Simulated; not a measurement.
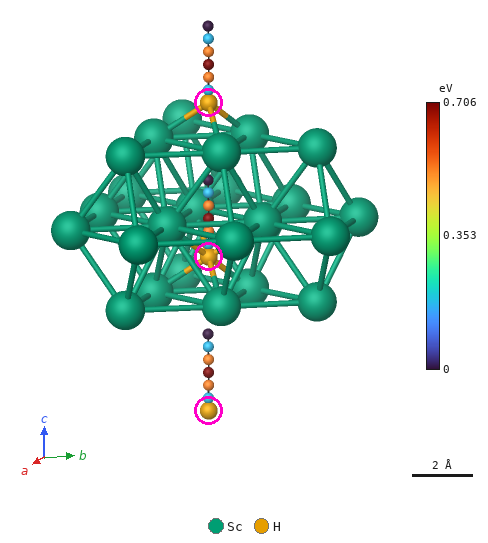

A search for the minimum-energy path of Sc with an interstitial H (13 atoms in the cell) by the nudged elastic band. Images are numbered from 0 (start) to 6 (end). The start is drawn whole; smaller spheres mark the moving atoms (H) in the later images, joined by lines and coloured by the energy of the image relative to the start. A ball-and-stick model of the atoms within 5.5 Å of the middle of the path, seen slightly off an axis. The moving atom is ringed, with any periodic copies. Bonds to atoms that aren't drawn are left out.

Theory: DFT PBE, scalar-relativistic, plane waves, PAW.

Input
```yaml
crystal:
  lattice:
    - [6.62, 0.0, 0.0]
    - [-4.965, 8.599632, 0.0]
    - [0.0, 0.0, 5.27614]
  atoms:
    - { symbol: Sc, position: [-0.00048197, -0.00012665, -0.00343557] }
    - { symbol: Sc, position: [0.16656334, 0.22228312, 0.49835993] }
    - { symbol: Sc, position: [0.00032733, 0.3338774, -0.00139121] }
    - { symbol: Sc, position: [0.16664127, 0.55597462, 0.50115736] }
    - { symbol: Sc, position: [0.0014991, 0.66701069, 9.177e-05] }
    - { symbol: Sc, position: [0.16749108, 0.88850215, 0.49929329] }
    - { symbol: Sc, position: [0.49968148, -0.00062547, -0.00127887] }
    - { symbol: Sc, position: [0.6663653, 0.22185472, 0.50138023] }
    - { symbol: Sc, position: [0.50003781, 0.33333174, 0.00166645] }
    - { symbol: Sc, position: [0.66695768, 0.55584532, 0.50375709] }
    - { symbol: Sc, position: [0.49927045, 0.66718306, 0.00133404] }
    - { symbol: Sc, position: [0.665357, 0.88878252, 0.50004607] }
    - { symbol: H, position: [0.33231241, 0.77949099, 0.75204643] }
basis:
  ecutwfc: 420.0
kpoints:
  mp_grid: { grid: [3, 2, 3] }
hamiltonian:
  xc: pbe
scf:
  occupations: { method: gaussian, width: 0.05 }
  lower_state_search: "off"
neb:
  images: 5
  f_tol: 0.05
  initial_path: idpp
  max_iterations: 48
  final_atoms:
    - { symbol: Sc, position: [-0.00194097, -0.00067815, 0.00535133] }
    - { symbol: Sc, position: [0.16528079, 0.22178094, 0.50222364] }
    - { symbol: Sc, position: [-0.00080382, 0.33342209, 0.0018562] }
    - { symbol: Sc, position: [0.16545449, 0.55549872, 0.49872713] }
    - { symbol: Sc, position: [-4.073e-05, 0.66626684, -0.00072237] }
    - { symbol: Sc, position: [0.16591028, 0.88802823, 0.50188041] }
    - { symbol: Sc, position: [0.49847749, -0.00103704, 0.00089116] }
    - { symbol: Sc, position: [0.66498906, 0.22107271, 0.49757822] }
    - { symbol: Sc, position: [0.49867837, 0.33253216, -0.00278918] }
    - { symbol: Sc, position: [0.66585599, 0.55509939, 0.49438371] }
    - { symbol: Sc, position: [0.49808173, 0.66642295, -0.00209811] }
    - { symbol: Sc, position: [0.66402088, 0.88807785, 0.50043981] }
    - { symbol: H, position: [0.33162834, 0.77714926, 1.24979588] }
  order_check: true
```

Launched with:
```bash
dft run input.yaml --threads 2 --pin off --max-ram 5120MiB --backend cpu --events-out ev --progress --plain --runs-dir out
```

Q: Describe the path and its energy.

A: The H atom travels furthest, 2.63 Å from end to end, along +c, on a straight line. At the highest image its nearest neighbour (Sc) is 1.93 Å away, against 2.30 Å at the start, and the surrounding atoms stand up to 0.06 Å off the mean of their end positions. The two ends have nearly the same energy, and the highest point, image 3, lies 0.71 eV above the start. The band is converged.

Limits of the set-up: the k-point mesh may be coarse for a cell with partly filled bands; the periodic images lie only 5.3 Å apart, so the values are limited by the cell's size.

The PBE path search behind this (13 atoms in its input) took 9.7 min of wall time on 2 threads of Intel Xeon at 2.6 GHz (Ice Lake), with a peak memory of 1.5 GiB. The host was shared with other jobs. The program was a development build.
